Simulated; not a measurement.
## GdBr$_{3}$: geometry relaxation (part 3 of 3)

The same run, continued: GdBr$_{3}$ (8 atoms in the cell); DFT PBE+U, scalar-relativistic, plane waves, PAW, Ueff = 3 eV on Gd f, spin-polarised; cutoff 420 eV, 4×4×4 k-mesh, Gaussian smearing of 0.02 eV, collinear spins. The structure was built on a prototype by a generator; it need not be a known phase.

Geometry of the input (Å; fractional positions):
```
3.6881  -6.3851  -0.0010
3.6881  6.3851  -0.0010
-2.4034  0.0000  7.0167
Gd 0.8335  0.1665  -0.0000
Gd 0.1665  0.8335  0.0000
Br 0.2088  0.2088  0.2310
Br 0.7912  0.7912  0.7690
Br 0.9389  0.5746  0.2290
Br 0.4254  0.0611  0.7710
Br 0.0611  0.4254  0.7710
Br 0.5746  0.9389  0.2290
```

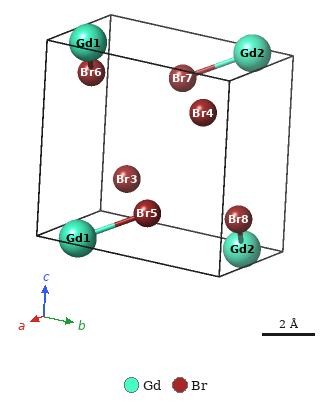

The geometry at step 4 of the log (ball-and-stick view of the cell of the calculation, seen slightly off an axis; atoms are numbered from 1 in the order of the input).

## What the program printed, continued
```
SCF iter   1: F=—  HF=-35378.620115 eV  |F-HF|=—  |Δ(HF+E_count)|=         —  Δρ=2.18e-5 (↑1.18e-5 ↓2.18e-5)  dr2=2.58e-7  dr2_m=5.82e-7  M=14.000 μB ∫|m|=14.240 μB  β_m=0.30  ethr=3.83e-7  ⟨swp⟩=5.4  Hψ=20970  notcnv=0
eigensolver tolerance schedule: the retry pair's looser diagonalisation over-reported the residual by 1155.89 of it (diagonalisation noise at 0.17 of the residual, at the tolerance the schedule requests for it); recorded, not acted on — ethr = c·dr2/N_el stays at c = 1.0e-1
preconditioner: auto → Resta (q_TF=auto, 2.131 Å⁻¹)  ε∞=4.2  [insulator: Δε(μ)=3.334 eV  Ē_g=8.788 eV  σ=0.020 eV  W_gap=1.00  n_scr=58 (ndim 8)  ℏωp=15.8 eV  f_vac=0.246  D(μ)=0.00/eV (n_scr^D=0)  ε∞_Penn≈4.2]
spin=Collinear: Resta preconditioning applied to the charge; magnetization (m = ρ↑ − ρ↓) channel mixes plain (no charge-response kernel on spin).
SCF iter   2: F=—  HF=-35378.619929 eV  |F-HF|=—  |Δ(HF+E_count)|=   1.86e-4  Δρ=1.57e-5 (↑8.96e-6 ↓1.57e-5)  dr2=1.57e-7  dr2_m=3.05e-7  M=14.000 μB ∫|m|=14.241 μB  β_m=0.55  ethr=3.31e-10  ⟨swp⟩=3.5  Hψ=5393  notcnv=0
SCF iter   3: F=—  HF=-35378.619930 eV  |F-HF|=—  |Δ(HF+E_count)|=   7.37e-7  Δρ=3.34e-6 (↑1.68e-6 ↓3.34e-6)  dr2=9.26e-9  dr2_m=1.26e-8  M=14.000 μB ∫|m|=14.241 μB  β_m=0.54  ethr=2.02e-10  ⟨swp⟩=2.0  Hψ=4502  notcnv=0
SCF iter   4: F=—  HF=-35378.619930 eV  |F-HF|=—  |Δ(HF+E_count)|=   2.34e-8  Δρ=3.72e-7 (↑3.72e-7 ↓2.78e-7)  dr2=4.16e-10  dr2_m=9.52e-11  M=14.000 μB ∫|m|=14.241 μB  β_m=0.69  ethr=1.19e-11  ⟨swp⟩=2.0  Hψ=4561  notcnv=0
SCF iter   5: F=-35378.619930 eV  HF=-35378.619930 eV  |F-HF|=8.73e-11  |Δ(HF+E_count)|=  2.55e-10  Δρ=1.24e-7 (↑9.94e-8 ↓1.24e-7)  dr2=3.39e-11  dr2_m=1.80e-11  M=14.000 μB ∫|m|=14.241 μB  ethr=1.00e-12  ⟨swp⟩=8.4  Hψ=12960  notcnv=0
SCF 8 converged in 5 iterations: F = -35378.619930 eV  dr2 = 3.39e-11
relax step   8: F+E_penalty+E_count = -35378.61992988 eV  Δ(F+E_penalty+E_count) = -9.817e-4 eV  max|allowed force component| = 9.717e-4 eV/Å  Δτ_max = 0.0000 Å  P = -0.003 GPa  Ω = 343.524 Å³  stress off target by 1.17e-2 GPa  SCF on the basis re-selected at this cell (its energy is not comparable with the rows above)  (5 SCF iters)
basis re-selected at this cell: Δ(F+E_penalty+E_count) = -9.817e-4 eV, ΔP = +0.001 GPa vs the last step (what re-selecting the basis moved, of the pressure what is left beyond the Pulay correction that the steps carried, after the strain that the cell walked since its last selection, with what the two solves' SCF thresholds leave and, on support functions, any second-order correction that the steps lacked; it is no measure of the basis error at this ecutwfc). The dense FFT grid was sized anew with the basis: this SCF ran on 50×50×54 points, the steps before it on 50×50×50, so part of this shift can come from that change (see relax.cell in the input reference). This SCF's stress stands 1.17e-2 GPa from its target on what of the cell is left free (relax.cell.stress_tol is 5.00e-2 GPa) and its largest allowed force component is 9.72e-4 eV/Å (relax.f_tol is 5.00e-3 eV/Å): within both
SCF converged after 5 iterations
Magnetization: 14.0000 μB (46.0000 up, 32.0000 down)
Absolute magnetization: 14.2400 μB (∫|ρ↑−ρ↓|, with the PAW one-centre terms)
Spin contamination: 0.0200 ħ² per cell (⟨S²⟩ above its minimum at these occupations)
Per-site moments (μB) at R_I (Å): [(6.965645226776135, 1.1756744564062775), (6.965645226776136, 1.1756744564062775), (-0.016037208175428194, 1.1757757098793815), (-0.016037208175428308, 1.1757757098793817), (-0.015981372554927813, 1.175674456406278), (-0.015981372554927153, 1.1756744564062775), (-0.01598137255492709, 1.1756744564062775), (-0.01598137255492798, 1.175674456406278)]
Free energy (F): -35378.619930 eV
Harris-Foulkes:  -35378.619930 eV  (|F-HF|=8.73e-11)
Internal energy: -35378.619930 eV  (E = F + TS)
E sigma→0 (E₀):  -35378.619930 eV
Fermi energy:    2.362657 eV
--- Per-component energies (eV) ---
  E_band       = -610.932365
  E_kinetic    = 1601.784488
  E_local      = -9429.353767  (includes V_loc(G=0)·N_el)
  E_nonlocal   = 997.210682
  E_hartree    = 3820.932337
  E_xc         = -2053.388182
  E_vxc        = -1126.533388  (∫ρ·V_xc dr)
  E_hubbard    = 0.197424  (on-site DFT+U / exact-exchange correction)
  E_vhub       = -20.794164  (the Hubbard potential's part of the band-sum identity)
  E_paw        = -26377.225477  (= ΣΔE_a)
  E_vpaw       = -275.110715  (= ΣTr[D̂ρ^β])
  E_aug_tail   = -0.000001  (compensation charges beyond the density's cutoff)
  E_ewald      = -3938.777435
  E_smearing   = -0.000000  (= −TS)
  E_closure    = 0.000000  (closes the sum)
  Σ components = -35378.619930   (vs F -35378.619930, Δ=0.00e0)
--- Forces (eV/Å), atoms counted from 1 ---
  atom   1  Gd     0.00000000    -0.00025683     0.00000000
  atom   2  Gd    -0.00000000     0.00025683    -0.00000000
  atom   3  Br     0.00009240     0.00000000    -0.00079380
  atom   4  Br    -0.00009240    -0.00000000     0.00079380
  atom   5  Br     0.00097169     0.00059042    -0.00016253
  atom   6  Br    -0.00097169     0.00059042     0.00016253
  atom   7  Br    -0.00097169    -0.00059042     0.00016253
  atom   8  Br     0.00097169    -0.00059042    -0.00016253
  max |Σ_I F_I| component: 1.08e-19 eV/Å
--- Stress (GPa, compression-positive) ---
       -0.010291       0.000000       0.004286
        0.000000       0.000383       0.000000
        0.004286       0.000000       0.001629
  P = ⅓ Tr σ = -0.0028 GPa (-0.028 kbar)
--- Band table (eV; the first three rows and the last of 48) ---
  k-point 0 ↑: bands = ["-43.0752", "-43.0715", "-20.4891", "-20.4891", "-20.4732", "-20.4268", "-20.4065", "-20.4063", "-12.2752", "-11.9476", "-11.9453", "-11.8858", "-11.8821", "-11.8687", "-4.2042", "-4.2042", "-4.2037", "-4.1910", "-4.1893", "-4.1893", "-4.1872", "-4.1867", "-4.1814", "-4.1813", "-4.1750", "-4.1736", "-4.1735", "-4.1662", "-1.5999", "-1.4636", "-0.8505", "-0.8339", "-0.8098", "-0.7864", "-0.7806", "-0.7738", "-0.4910", "-0.1527", "-0.1437", "-0.0236", "0.4290", "0.5064", "0.5415", "0.6478", "0.6570", "0.6654", "5.0313", "5.1709", "5.1951", "5.1985", "5.3349", "5.3528", "5.9105", "7.1086", "7.1101", "7.1708"]
  k-point 1 ↑: bands = ["-43.0752", "-43.0715", "-20.4891", "-20.4891", "-20.4732", "-20.4268", "-20.4065", "-20.4063", "-12.2631", "-11.9479", "-11.9454", "-11.8855", "-11.8848", "-11.8796", "-4.2043", "-4.2042", "-4.2036", "-4.1923", "-4.1894", "-4.1892", "-4.1875", "-4.1867", "-4.1814", "-4.1813", "-4.1750", "-4.1735", "-4.1735", "-4.1662", "-1.6000", "-1.3548", "-0.8466", "-0.8334", "-0.7941", "-0.7902", "-0.7749", "-0.7686", "-0.5263", "-0.1777", "-0.1280", "0.0122", "0.3916", "0.4537", "0.5279", "0.5453", "0.6449", "0.6473", "5.0136", "5.1684", "5.1811", "5.2184", "5.3416", "5.3448", "6.3351", "7.1052", "7.1245", "7.1783"]
  k-point 2 ↑: bands = ["-43.0752", "-43.0715", "-20.4891", "-20.4891", "-20.4733", "-20.4268", "-20.4065", "-20.4063", "-12.2501", "-11.9482", "-11.9459", "-11.8968", "-11.8852", "-11.8819", "-4.2043", "-4.2042", "-4.2033", "-4.1937", "-4.1894", "-4.1891", "-4.1877", "-4.1867", "-4.1814", "-4.1813", "-4.1750", "-4.1735", "-4.1735", "-4.1662", "-1.5979", "-1.2219", "-0.8427", "-0.8313", "-0.8023", "-0.7937", "-0.7770", "-0.7743", "-0.4928", "-0.1632", "-0.1491", "0.0006", "0.1941", "0.4337", "0.5207", "0.5524", "0.6359", "0.6359", "4.9930", "5.1720", "5.1952", "5.1989", "5.3265", "5.3644", "7.0393", "7.1191", "7.1375", "7.1897"]
  k-point 23 ↓: bands = ["-39.9937", "-39.9919", "-18.3289", "-18.2851", "-18.2670", "-18.2344", "-18.2149", "-18.1681", "-12.0994", "-12.0371", "-11.9655", "-11.8904", "-11.8676", "-11.7824", "-1.4274", "-1.2070", "-0.9934", "-0.8576", "-0.7888", "-0.7079", "-0.6317", "-0.3877", "-0.2500", "-0.2153", "-0.0221", "0.0337", "0.1285", "0.2802", "0.3553", "0.4351", "0.5479", "0.5643", "4.0337", "4.0528", "4.0641", "4.0685", "4.0702", "4.0731", "4.0776", "4.0935", "4.1037", "4.1281", "4.1286", "4.1414", "4.1536", "4.1671", "5.4342", "5.4557", "5.7656", "5.9769", "6.3761", "6.5690", "7.1070", "7.4729", "7.6646", "7.8425"]
Occupation matrices written to [file]
--- Relaxed structure (7 steps of the walk, 7 accepted, 1 SCFs on fresh bases) ---
  F+E_penalty+E_count = -35378.61992988 eV   max|allowed force component| = 9.717e-4 eV/Å   (the final SCF, on the basis selected at the relaxed cell)
  cell:  # Å, volume = 343.5244 Å³
    - [3.693335827068399, -6.385561016219103, 0.0013291261515448116]
    - [3.693335827068399, 6.385561016219103, 0.0013291261515449191]
    - [-2.4022406919235686, 5.894460361522945e-17, 7.282125599177049]
  atoms:
    - { symbol: Gd, position: [0.8333374877397971, 0.16666251226020282, -2.710505431213761e-20] }
    - { symbol: Gd, position: [0.16666251226020282, 0.8333374877397971, -2.710505431213761e-20] }
    - { symbol: Br, position: [0.20213946555254714, 0.20213946555254714, 0.22501692624553896] }
    - { symbol: Br, position: [0.7978605344474528, 0.7978605344474528, 0.7749830737544611] }
    - { symbol: Br, position: [0.9419614138395647, 0.572761221948022, 0.22366715232089912] }
    - { symbol: Br, position: [0.42723877805197785, 0.058038586160435085, 0.7763328476791007] }
    - { symbol: Br, position: [0.058038586160435085, 0.42723877805197785, 0.7763328476791007] }
    - { symbol: Br, position: [0.572761221948022, 0.9419614138395647, 0.22366715232089912] }
--- Löwdin populations: 8 sites ---
  site symbol       q [e]    m [muB]
     0     Gd     17.3105     7.0416
     1     Gd     17.3105     7.0416
     2     Br      7.1968    -0.0165
     3     Br      7.1968    -0.0165
     4     Br      7.1980    -0.0164
     5     Br      7.1980    -0.0164
     6     Br      7.1980    -0.0164
     7     Br      7.1980    -0.0164
  spilling = 0.002481 (of n_electrons = 78.000000)
--- Occupation matrices: 2 shells (run DFT+U table (all-electron-ortho-atomic); ε = 5.31e-5) ---
  Gd0 f_4F: site group C2 (2)
  Gd0 f_4F up     Tr n = 6.9982  λ = 1.000 1.000 1.000 1.000 1.000 1.000 1.000  [2× z(x2-y2) 0.38 A(0.50) | z3 0.59 B(1.00) | 4× y(3x2-y2) 0.25 A(0.50)]
  Gd0 f_4F dn     Tr n = 0.0649  λ = 0.000 0.005 0.005 0.005 0.016 0.016 0.018  [z3 0.56 B(1.00) | 2× xz2 0.44 A(0.50) | y(3x2-y2) 1.00 A(1.00) | 2× z(x2-y2) 0.44 A(0.50) | x(x2-3y2) 0.56 B(1.00)]
  Gd1 f_4F: site group C2 (2)
  Gd1 f_4F up     Tr n = 6.9982  λ = 1.000 1.000 1.000 1.000 1.000 1.000 1.000  [2× z(x2-y2) 0.38 A(0.50) | z3 0.59 B(1.00) | 4× y(3x2-y2) 0.25 A(0.50)]
  Gd1 f_4F dn     Tr n = 0.0649  λ = 0.000 0.005 0.005 0.005 0.016 0.016 0.018  [z3 0.56 B(1.00) | 2× xz2 0.44 A(0.50) | y(3x2-y2) 1.00 A(1.00) | 2× z(x2-y2) 0.44 A(0.50) | x(x2-3y2) 0.56 B(1.00)]
  Tr n, λ and their labels are of the run-group-symmetrised matrices; stabiliser: 4 of 8 elements of G0×{1,Θ} (closed), max defect 7.3e-15 at τ = 1.1e-5
```

## File populations.tsv
```
# site	symbol	l	j	q_up	q_dn
# orbitals = lowdin
# n_electrons = 78.000000
# spilling = 0.002481
# projection_atom_Gd: [Kr 4d10] 4f7 5s2 5p6 5d1 6s2
# projection_atom_Br: [Ar 3d10] 4s2 4p5
0	Gd	0_5S	-	0.994998	0.996398
0	Gd	0_6S	-	0.245794	0.232614
0	Gd	1_5P	-	2.998008	2.996810
0	Gd	2_5D	-	0.938945	0.833903
0	Gd	3_4F	-	6.998310	0.074720
1	Gd	0_5S	-	0.994998	0.996398
1	Gd	0_6S	-	0.245794	0.232614
1	Gd	1_5P	-	2.998008	2.996810
1	Gd	2_5D	-	0.938945	0.833903
1	Gd	3_4F	-	6.998310	0.074720
2	Br	0_4S	-	0.923078	0.921984
2	Br	1_4P	-	2.667107	2.684658
3	Br	0_4S	-	0.923078	0.921984
3	Br	1_4P	-	2.667107	2.684658
4	Br	0_4S	-	0.923065	0.921970
4	Br	1_4P	-	2.667733	2.685182
5	Br	0_4S	-	0.923065	0.921970
5	Br	1_4P	-	2.667733	2.685182
6	Br	0_4S	-	0.923065	0.921970
6	Br	1_4P	-	2.667733	2.685182
7	Br	0_4S	-	0.923065	0.921970
7	Br	1_4P	-	2.667733	2.685182
```

## Trajectory as extended XYZ (Å, eV, eV/Å), 8 frames, from step=1 to step=8
```
8
Lattice="3.6881 -6.3851 -0.0010 3.6881 6.3851 -0.0010 -2.4034 0.0000 7.0167" Properties=species:S:1:pos:R:3:forces:R:3 step=1 energy=-35378.61428 pressure_GPa=0.06
Gd    3.6881   -4.2584   -0.0010    0.0000   0.0007   0.0000
Gd    3.6881    4.2584   -0.0010    0.0000  -0.0007   0.0000
Br    0.9852    0.0000    1.6205   -0.0099   0.0000   0.0194
Br    3.9876    0.0000    5.3941    0.0099   0.0000  -0.0194
Br    5.0315   -2.3258    1.6055    0.0050  -0.0101   0.0163
Br   -0.0587   -2.3258    5.4091   -0.0050  -0.0101  -0.0163
Br   -0.0587    2.3258    5.4091   -0.0050   0.0101  -0.0163
Br    5.0315    2.3258    1.6055    0.0050   0.0101   0.0163
8
Lattice="3.6872 -6.3803 -0.0010 3.6872 6.3803 -0.0010 -2.4027 0.0000 7.0466" Properties=species:S:1:pos:R:3:forces:R:3 step=2 energy=-35378.61644 pressure_GPa=0.00
Gd    3.6872   -4.2558   -0.0010    0.0000   0.0030   0.0000
Gd    3.6872    4.2558   -0.0010    0.0000  -0.0030   0.0000
Br    0.9676    0.0000    1.6374   -0.0123   0.0000  -0.0137
Br    4.0040    0.0000    5.4073    0.0123   0.0000   0.0137
Br    5.0392   -2.3394    1.6203    0.0048  -0.0086  -0.0113
Br   -0.0675   -2.3394    5.4243   -0.0048  -0.0086   0.0113
Br   -0.0675    2.3394    5.4243   -0.0048   0.0086   0.0113
Br    5.0392    2.3394    1.6203    0.0048   0.0086  -0.0113
8
Lattice="3.6925 -6.3881 -0.0009 3.6925 6.3881 -0.0009 -2.4060 0.0000 7.0915" Properties=species:S:1:pos:R:3:forces:R:3 step=3 energy=-35378.61762 pressure_GPa=0.01
Gd    3.6925   -4.2594   -0.0009    0.0000  -0.0026   0.0000
Gd    3.6925    4.2594   -0.0009    0.0000   0.0026   0.0000
Br    0.9499    0.0000    1.6413    0.0004   0.0000  -0.0066
Br    4.0291    0.0000    5.4484   -0.0004   0.0000   0.0066
Br    5.0550   -2.3559    1.6255   -0.0007  -0.0013  -0.0074
Br   -0.0761   -2.3559    5.4642    0.0007  -0.0013   0.0074
Br   -0.0761    2.3559    5.4642    0.0007   0.0013   0.0074
Br    5.0550    2.3559    1.6255   -0.0007   0.0013  -0.0074
8
Lattice="3.6978 -6.3929 -0.0006 3.6978 6.3929 -0.0006 -2.4088 0.0000 7.1507" Properties=species:S:1:pos:R:3:forces:R:3 step=4 energy=-35378.61819 pressure_GPa=0.02
Gd    3.6978   -4.2644   -0.0006    0.0000   0.0041   0.0000
Gd    3.6978    4.2644   -0.0006    0.0000  -0.0041   0.0000
Br    0.9421    0.0000    1.6453    0.0024   0.0000  -0.0063
Br    4.0447    0.0000    5.5043   -0.0024   0.0000   0.0063
Br    5.0674   -2.3677    1.6266   -0.0030   0.0076   0.0034
Br   -0.0806   -2.3677    5.5230    0.0030   0.0076  -0.0034
Br   -0.0806    2.3677    5.5230    0.0030  -0.0076  -0.0034
Br    5.0674    2.3677    1.6266   -0.0030  -0.0076   0.0034
8
Lattice="3.6984 -6.3954 0.0000 3.6984 6.3954 0.0000 -2.4080 0.0000 7.2170" Properties=species:S:1:pos:R:3:forces:R:3 step=5 energy=-35378.61850 pressure_GPa=0.01
Gd    3.6984   -4.2611    0.0000    0.0000  -0.0098   0.0000
Gd    3.6984    4.2611    0.0000    0.0000   0.0098   0.0000
Br    0.9360    0.0000    1.6407    0.0133   0.0000   0.0087
Br    4.0527    0.0000    5.5763   -0.0133   0.0000  -0.0087
Br    5.0700   -2.3693    1.6311   -0.0036   0.0031  -0.0007
Br   -0.0814   -2.3693    5.5860    0.0036   0.0031   0.0007
Br   -0.0814    2.3693    5.5860    0.0036  -0.0031   0.0007
Br    5.0700    2.3693    1.6311   -0.0036  -0.0031  -0.0007
8
Lattice="3.6969 -6.3905 0.0007 3.6969 6.3905 0.0007 -2.4058 0.0000 7.2609" Properties=species:S:1:pos:R:3:forces:R:3 step=6 energy=-35378.61883 pressure_GPa=0.00
Gd    3.6969   -4.2601    0.0007    0.0000  -0.0015   0.0000
Gd    3.6969    4.2601    0.0007    0.0000   0.0015   0.0000
Br    0.9441    0.0000    1.6412    0.0052   0.0000   0.0017
Br    4.0439    0.0000    5.6210   -0.0052   0.0000  -0.0017
Br    5.0656   -2.3649    1.6306   -0.0009   0.0039   0.0016
Br   -0.0775   -2.3649    5.6317    0.0009   0.0039  -0.0016
Br   -0.0775    2.3649    5.6317    0.0009  -0.0039  -0.0016
Br    5.0656    2.3649    1.6306   -0.0009  -0.0039   0.0016
8
Lattice="3.6933 -6.3856 0.0013 3.6933 6.3856 0.0013 -2.4022 0.0000 7.2821" Properties=species:S:1:pos:R:3:forces:R:3 step=7 energy=-35378.61895 pressure_GPa=-0.00
Gd    3.6933   -4.2571    0.0013    0.0000  -0.0003   0.0000
Gd    3.6933    4.2571    0.0013    0.0000   0.0003   0.0000
Br    0.9526    0.0000    1.6391    0.0001   0.0000  -0.0007
Br    4.0318    0.0000    5.6456   -0.0001   0.0000   0.0007
Br    5.0571   -2.3575    1.6308    0.0010   0.0006  -0.0001
Br   -0.0726   -2.3575    5.6540   -0.0010   0.0006   0.0001
Br   -0.0726    2.3575    5.6540   -0.0010  -0.0006   0.0001
Br    5.0571    2.3575    1.6308    0.0010  -0.0006  -0.0001
8
Lattice="3.6933 -6.3856 0.0013 3.6933 6.3856 0.0013 -2.4022 0.0000 7.2821" Properties=species:S:1:pos:R:3:forces:R:3 step=8 energy=-35378.61993 pressure_GPa=-0.00
Gd    3.6933   -4.2571    0.0013    0.0000  -0.0003   0.0000
Gd    3.6933    4.2571    0.0013    0.0000   0.0003   0.0000
Br    0.9526    0.0000    1.6391    0.0001   0.0000  -0.0008
Br    4.0318    0.0000    5.6456   -0.0001   0.0000   0.0008
Br    5.0571   -2.3575    1.6308    0.0010   0.0006  -0.0002
Br   -0.0726   -2.3575    5.6540   -0.0010   0.0006   0.0002
Br   -0.0726    2.3575    5.6540   -0.0010  -0.0006   0.0002
Br    5.0571    2.3575    1.6308    0.0010  -0.0006  -0.0002
```

## Key numbers

- outcome: converged
- space group (tolerance 0.01 Å): C2/m (12)
- electrons treated: 78
- free energy: −35378.6199 eV
- Fermi energy: 2.363 eV
- gap on the k-point mesh: 3.33 eV
- net moment of the cell: 14.00 μB
- integrated absolute moment: 14.24 μB
- pressure: 0.00 GPa
- final volume: 343.52 Å³
- largest force (length of the vector) at the end: 0.001 eV/Å
- final cell: a = 7.377 Å, b = 7.377 Å, c = 7.668 Å, α = 99.01°, β = 99.01°, γ = 119.91°
- hardware: 8 threads of AMD EPYC (Zen 5), 32 GiB of memory available, shared host
- wall time: 28 s (CPU time 3.4 min)
- peak memory: 1.8 GiB

## Remarks

The electronic state found may not be the lowest one. DFT+U on an f shell has many self-consistent states, and spin–orbit coupling is left out here.
